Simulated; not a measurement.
**What a change does: single-point calculation on CoSi**

System: CoSi (Fm-3m, 2 atoms in the cell).
Method of the first run: DFT, LDA, PAW with the program's default frozen-core files, scalar-relativistic, no spin polarisation.

Its volume is 0.94 times that of the source entry. Text and figures count atoms from 1; the logs count them from 0 in places.

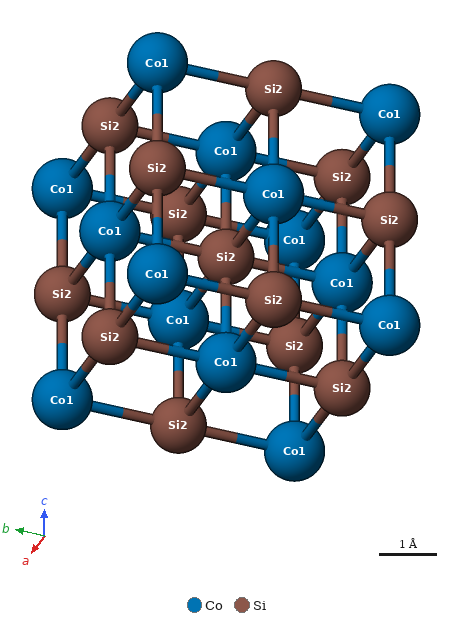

The structure (ball-and-stick view of the cell 4 times as large as that of the calculation, set on its symmetry axes, seen at an oblique angle; atoms are numbered from 1 in the order of the input). Near neighbours in the crystal (not all of them lie inside the picture): Co has 6 Si at 2.24 Å; Si has 6 Co at 2.24 Å.

### Input, the first run
```yaml
crystal:
  lattice:
    - [0.0, 2.2383765098, 2.2383765098]
    - [2.2383765098, 0.0, 2.2383765098]
    - [2.2383765098, 2.2383765098, 0.0]
  atoms:
    - { symbol: Co, position: [0.0, 0.0, 0.0] }
    - { symbol: Si, position: [0.5, 0.5, 0.5] }
kpoints:
  mp_grid: { grid: [14, 14, 14] }
scf:
  occupations: { method: fermi_dirac, width: 0.1 }
hamiltonian:
  xc: lda
  pseudopotentials: { kind: paw }
output:
  forces: true
  stress: true
  eigenvalues: true
  populations: true
  write_density: true
  write_potential: true
  elf: true
  volumetric_format: npy
```

Command:
```bash
dft run input.yaml --threads 1 --pin off --max-ram 2048MiB --backend cpu --events-out ev --progress --plain --runs-dir out
```

Hardware: 1 thread of Intel Xeon (Sapphire Rapids), 64 GiB of memory available, shared host.

### Output, shortened to warnings, some set-up lines, iterations and results (the first run)
```
Basis set: ecut = 420 eV, 411 PW (Γ)
Symmetry: 48 space group operations
k-points: 104 of 2744
Initial density: superposition of atomic densities (neutral atoms: chi_scale 0, normalization atom), corrected by the library's trained network
[...]
SCF iter   1: F=—  HF=-5671.406021 eV  |F-HF|=—  |Δ(HF+E_count)|=         —  Δρ=2.64e-2  dr2=8.05e-2  ethr=1.77e-3  ⟨swp⟩=4.9  Hψ=8036  notcnv=0
SCF iter   2: F=—  HF=-5671.397755 eV  |F-HF|=—  |Δ(HF+E_count)|=   8.27e-3  Δρ=1.18e-2  dr2=1.72e-2  ethr=3.83e-4  ⟨swp⟩=2.0  Hψ=2740  notcnv=0  defer=11
SCF iter   3: F=—  HF=-5671.395952 eV  |F-HF|=—  |Δ(HF+E_count)|=   1.80e-3  Δρ=1.02e-3  dr2=1.26e-4  ethr=8.18e-5  ⟨swp⟩=1.1  Hψ=1586  notcnv=0  defer=11
SCF iter   4: F=—  HF=-5671.395946 eV  |F-HF|=—  |Δ(HF+E_count)|=   5.61e-6  Δρ=2.04e-4  dr2=1.50e-6  ethr=6.01e-7  ⟨swp⟩=2.1  Hψ=2554  notcnv=0  defer=11
SCF iter   5: F=—  HF=-5671.395956 eV  |F-HF|=—  |Δ(HF+E_count)|=   9.55e-6  Δρ=2.16e-5  dr2=3.19e-8  ethr=7.14e-9  ⟨swp⟩=2.1  Hψ=2593  notcnv=0  defer=11
SCF iter   6: F=-5671.395956 eV  HF=-5671.395956 eV  |F-HF|=8.19e-11  |Δ(HF+E_count)|=   1.73e-9  Δρ=2.42e-6  dr2=3.05e-10  ethr=1.52e-10  ⟨swp⟩=5.4  Hψ=8892  notcnv=0
SCF 1 converged in 6 iterations: F = -5671.395956 eV  dr2 = 3.05e-10
SCF converged after 6 iterations
Free energy (F): -5671.395956 eV
Harris-Foulkes:  -5671.395956 eV  (|F-HF|=8.19e-11)
Internal energy: -5671.353765 eV  (E = F + TS)
E sigma→0 (E₀):  -5671.374860 eV
Entropy (-TS):   -0.042191 eV (-21.096 meV/atom)
Fermi energy:    15.709162 eV
--- Per-component energies (eV) ---
  E_band       = -252.666684
  E_kinetic    = 507.895575
  E_local      = -3555.423623  (includes V_loc(G=0)·N_el)
  E_nonlocal   = 492.763882
  E_hartree    = 1531.545268
  E_xc         = -216.211874
  E_vxc        = -256.642504  (∫ρ·V_xc dr)
  E_paw        = -1945.098428  (= ΣΔE_a)
  E_vpaw       = -504.350140  (= ΣTr[D̂ρ^β])
  E_aug_tail   = 0.000021  (compensation charges beyond the density's cutoff)
  E_ewald      = -2487.327167
  E_core_change = 0.502581  (= ΣΔE_core)
  E_smearing   = -0.042191  (= −TS)
  E_closure    = 0.000000  (closes the sum)
  Σ components = -5671.395956   (vs F -5671.395956, Δ=0.00e0)
--- Forces (eV/Å), atoms counted from 1 ---
  atom   1  Co    -0.00000000     0.00000000     0.00000000
  atom   2  Si     0.00000000     0.00000000     0.00000000
  max |Σ_I F_I| component: 1.02e-30 eV/Å
--- Stress (GPa, compression-positive) ---
       13.300919      -0.000000       0.000000
       -0.000000      13.300919       0.000000
       -0.000000       0.000000      13.300919
  P = ⅓ Tr σ = 13.3009 GPa (133.009 kbar)
--- Löwdin populations: 2 sites ---
  site symbol       q [e]
     0     Co     16.7282
     1     Si      4.0809
  spilling = 0.009090 (of n_electrons = 21.000000)
```

The input of the second run differs as follows (lines with − go, lines with + come):
```diff
-    - [0.0, 2.2383765098, 2.2383765098]
-    - [2.2383765098, 0.0, 2.2383765098]
-    - [2.2383765098, 2.2383765098, 0.0]
+    - [0.0, 2.1212271838, 2.1212271838]
+    - [2.1212271838, 0.0, 2.1212271838]
+    - [2.1212271838, 2.1212271838, 0.0]
```

Predict how the results change.

With the same functional and potentials, the second run lies 386.3 meV per atom higher. The pressure goes from 13.30 to 67.68 GPa. The volume per atom goes from 11.22 to 9.54 Å³. The number of SCF iterations is the same. The plane waves at Γ go from 411 to 339.

### Output, shortened to warnings, some set-up lines, iterations and results (the second run)
```
Basis set: ecut = 420 eV, 339 PW (Γ)
Symmetry: 48 space group operations
k-points: 104 of 2744
Initial density: superposition of atomic densities (neutral atoms: chi_scale 0, normalization atom), corrected by the library's trained network
[...]
SCF iter   1: F=—  HF=-5670.640819 eV  |F-HF|=—  |Δ(HF+E_count)|=         —  Δρ=3.63e-2  dr2=1.47e-1  ethr=1.77e-3  ⟨swp⟩=5.3  Hψ=8139  notcnv=0
SCF iter   2: F=—  HF=-5670.628784 eV  |F-HF|=—  |Δ(HF+E_count)|=   1.20e-2  Δρ=1.94e-2  dr2=4.76e-2  ethr=6.98e-4  ⟨swp⟩=2.0  Hψ=2775  notcnv=0  defer=14
SCF iter   3: F=—  HF=-5670.623406 eV  |F-HF|=—  |Δ(HF+E_count)|=   5.38e-3  Δρ=1.94e-3  dr2=4.42e-4  ethr=2.27e-4  ⟨swp⟩=2.0  Hψ=1870  notcnv=0  defer=14
SCF iter   4: F=—  HF=-5670.623367 eV  |F-HF|=—  |Δ(HF+E_count)|=   3.93e-5  Δρ=4.17e-4  dr2=6.12e-6  ethr=2.11e-6  ⟨swp⟩=2.4  Hψ=2275  notcnv=0  defer=14
SCF iter   5: F=—  HF=-5670.623368 eV  |F-HF|=—  |Δ(HF+E_count)|=   7.84e-7  Δρ=6.77e-5  dr2=3.65e-7  ethr=2.92e-8  ⟨swp⟩=2.1  Hψ=2419  notcnv=0  defer=14
SCF iter   6: F=-5670.623368 eV  HF=-5670.623368 eV  |F-HF|=6.59e-9  |Δ(HF+E_count)|=   8.06e-8  Δρ=1.05e-5  dr2=6.17e-9  ethr=4.76e-10  ⟨swp⟩=9.3  Hψ=10454  notcnv=0
SCF 1 converged in 6 iterations: F = -5670.623368 eV  dr2 = 6.17e-9
SCF converged after 6 iterations
Free energy (F): -5670.623368 eV
Harris-Foulkes:  -5670.623368 eV  (|F-HF|=6.59e-9)
Internal energy: -5670.590737 eV  (E = F + TS)
E sigma→0 (E₀):  -5670.607052 eV
Entropy (-TS):   -0.032631 eV (-16.315 meV/atom)
Fermi energy:    19.179271 eV
--- Per-component energies (eV) ---
  E_band       = -191.804657
  E_kinetic    = 518.772025
  E_local      = -3352.236037  (includes V_loc(G=0)·N_el)
  E_nonlocal   = 497.705492
  E_hartree    = 1458.460778
  E_xc         = -219.954048
  E_vxc        = -261.438732  (∫ρ·V_xc dr)
  E_paw        = -1949.146459  (= ΣΔE_a)
  E_vpaw       = -511.533885  (= ΣTr[D̂ρ^β])
  E_aug_tail   = 0.000082  (compensation charges beyond the density's cutoff)
  E_ewald      = -2624.695151
  E_core_change = 0.502581  (= ΣΔE_core)
  E_smearing   = -0.032631  (= −TS)
  E_closure    = 0.000000  (closes the sum)
  Σ components = -5670.623368   (vs F -5670.623368, Δ=0.00e0)
--- Forces (eV/Å), atoms counted from 1 ---
  atom   1  Co    -0.00000000    -0.00000000    -0.00000000
  atom   2  Si     0.00000000     0.00000000     0.00000000
  max |Σ_I F_I| component: 5.01e-31 eV/Å
--- Stress (GPa, compression-positive) ---
       67.675359       0.000000      -0.000000
       -0.000000      67.675359       0.000000
       -0.000000       0.000000      67.675359
  P = ⅓ Tr σ = 67.6754 GPa (676.754 kbar)
--- Löwdin populations: 2 sites ---
  site symbol       q [e]
     0     Co     16.7994
     1     Si      3.9924
  spilling = 0.009916 (of n_electrons = 21.000000)
```

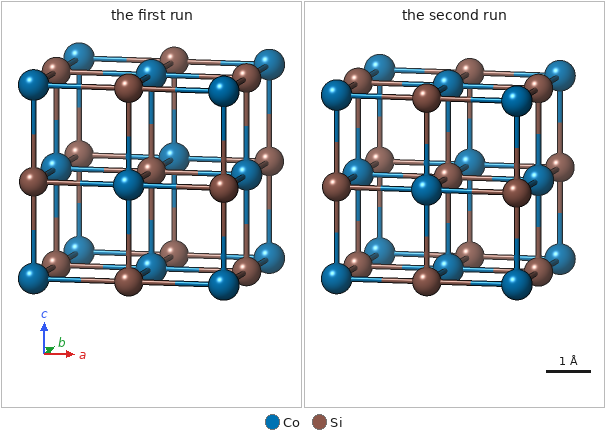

The two input geometries at one scale (ball-and-stick view of the cell 4 times as large as that of the calculation, set on its symmetry axes, seen slightly off an axis). No atom moves by more than 0.005 Å relative to the cell. Cell: a = b = c 4.477 → 4.242 Å (−5.2 %). Volume −14.9 %. Among the contacts that change: Co–Si 2.238 → 2.121 Å.

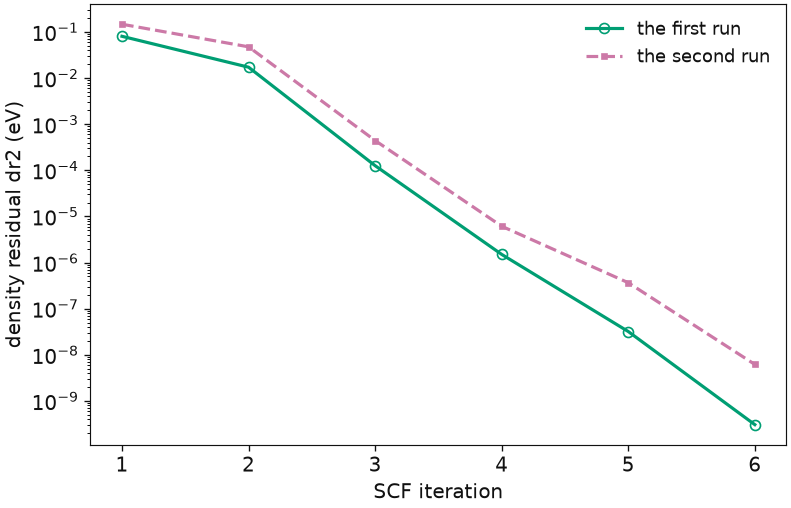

Convergence of the two runs: density residual dr2 against the SCF iteration. The first run takes 6 iterations in all, and the second run takes 6.

### The two runs side by side

```tsv
quantity	the first run	the second run
outcome	converged	converged
free energy per atom (eV)	−2835.6980	−2835.3117
energy per atom, smearing taken to zero (eV)	−2835.6874	−2835.3035
pressure (GPa)	13.30	67.68
volume per atom (Å³)	11.22	9.54
largest force (eV/Å)	0.000	0.000
SCF iterations	6	6
irreducible k-points	104	104
plane waves at Γ	411	339
wall time (shared host)	2.3 s	2 s
```

For both runs: The run has no spin polarisation, so a magnetic state may lie lower. For the first run: The cell is under a pressure of 13.3 GPa at this level, so it is not at its volume of zero pressure. For the second run: The cell is under a pressure of 68 GPa at this level, so it is not at its volume of zero pressure.
